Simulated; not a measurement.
The input:

```
crystal:
  lattice:
    - [5.29495831, 2.64747916, 2.64747916]
    - [2.64747916, 5.29495831, 2.64747916]
    - [2.64747916, 2.64747916, 5.29495831]
  atoms:
    - { symbol: Mn, position: [0.0, 0.0, 0.0], spin: 5.0 }
    - { symbol: Mn, position: [0.5, 0.5, 0.5], spin: 5.0 }
    - { symbol: S, position: [0.25, 0.25, 0.25] }
    - { symbol: S, position: [0.75, 0.75, 0.75] }
kpoints:
  mp_grid: { grid: [6, 6, 6], shift: [0, 0, 0] }
magnetization:
  spin_polarized: true
scf:
  occupations: { method: gaussian, width: 0.0784 }
  lower_state_search: "off"
  max_iter: 200
hamiltonian:
  pseudopotentials: { kind: paw }
  xc: pbe
  hubbard:
    projectors: all-electron-ortho-atomic
    sites: [{ species: Mn, l: d, u_eff: 2.45 }]
basis:
  ecutwfc: 420
  fft_grid_basis: typed
output:
  forces: true
  stress: true
  eigenvalues: true
  bader: true
  populations: true
  elf: true
  write_potential: true
  volumetric_format: npy
  dos:
    e_range: [-12, 8]
    de: 0.05
    projected: { site_lists: { Mn: [Mn], S: [S] } }
checkpoint:
  read: saved_state
```

How will the Mn d shell be filled?

Counting eigenvalues over 0.6 as filled, Mn has 5 filled d states (d⁵), 5 up and 0 down, high spin; the eigenvalues sum to 5.3. The small eigenvalues come from mixing with neighbours' orbitals.

This magnetic state lies 37 meV an atom above the lowest one found. The structure was built from a prototype or by substitution, so it need not be a known phase.

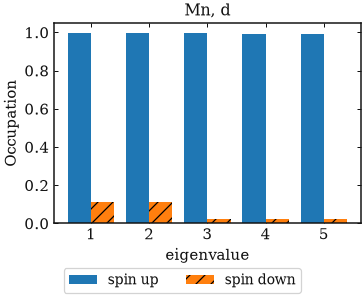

Eigenvalues of the local occupation matrix of the d shell (Löwdin-orthogonalised atomic projectors).

Cost: the run behind this (4 atoms in its input) took 41 s on one thread (processor not recorded). The program was a development build.
